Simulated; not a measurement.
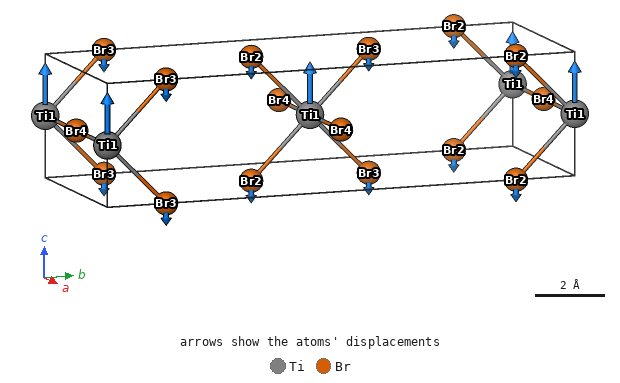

One vibrational mode of crystalline TiBr3 (a generated structure) at the zone centre. Displacements are drawn as blue arrows; their common scale and sign are arbitrary. Style: ball-and-stick. Shown: the conventional cell (2 times the calculation's cell), slightly off an axis. Lengths and directions refer to the drawn axes.

Computed with an electronic-structure code, DFT PBE, scalar-relativistic, plane waves, PAW. (plane-wave cutoff 420 eV; k-point mesh 10 × 10 × 12; occupations gaussian; smearing width 0.2 eV; collinear spin)

The frequencies depend somewhat on the k-mesh and the smearing.

> Describe the mode and give its frequency.

This is the B₁u mode at 198 cm⁻¹, optical level 8 of 9, counted from below, infrared-active by symmetry. The Br (2c) atoms hardly move; the Ti sublattice moves against the Br (4i) sublattice, along c; the kinetic energy is shared as Ti 75 %, Br 25 %. In this calculation the crystal has no gap, so free carriers would screen its infrared response.

Run time: the PBE phonon run behind this took 33 min (wall time) on 4 threads of Intel Xeon 6975P-C (Granite Rapids), with a peak memory of 5.2 GiB. The host was shared, and the program was a development build.
